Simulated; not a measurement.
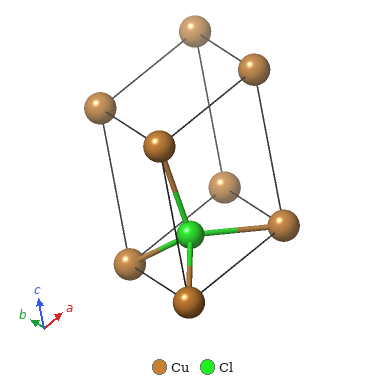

System: CuCl, space group F-43m (No. 216) (cell built by us, not taken from a database). The picture shows the cell.

Structure:
```xyz
2
Lattice="0.0000 2.6572 2.6572 2.6572 0.0000 2.6572 2.6572 2.6572 0.0000" Properties=species:S:1:pos:R:3 pbc="T T T"
Cu    0.0000    0.0000    0.0000
Cl    1.3286    1.3286    1.3286
```

How it was computed, with an electronic-structure code: proper piezoelectric stress tensor of an insulator from Berry phases at small strains, Voigt columns xx yy zz yz xz xy, Cartesian axes of the cell vectors; plane waves with PAW datasets, Γ-centred k mesh. Level: r2SCAN with D3(BJ), no spin polarisation.

wave cutoff 500 eV; k mesh 10×10×10; occupations fixed; pressure 0.2 GPa; ions relaxed; strain amplitude 0.002.

Predict the piezoelectric tensor e in Voigt notation.

The largest components, equal in size at 0.469 C/m², are e14, e25 and e36. Three components exceed 1 % of the largest: e14 = 0.469, e25 = 0.469, e36 = 0.469 C/m².

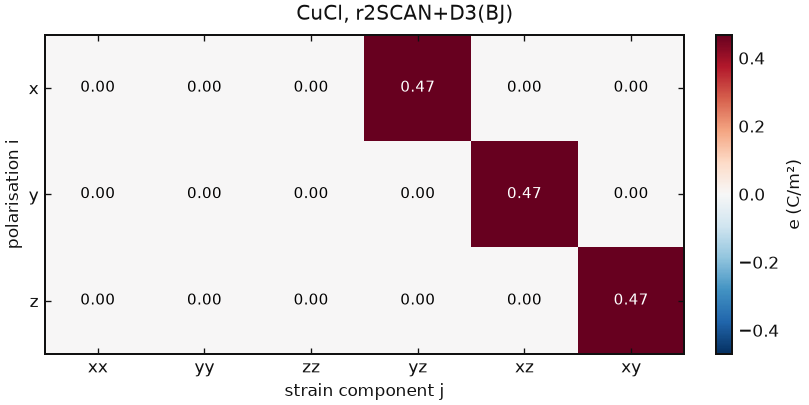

Keep in mind: dispersion damping borrowed.

The r2SCAN+D3(BJ) elastic-constant run behind this (2 atoms in its input) needed 9 min of wall time on one thread of Arm Neoverse N1, with a peak memory of 0.8 GiB. The host was shared, so the time is rough. The program was a development build.
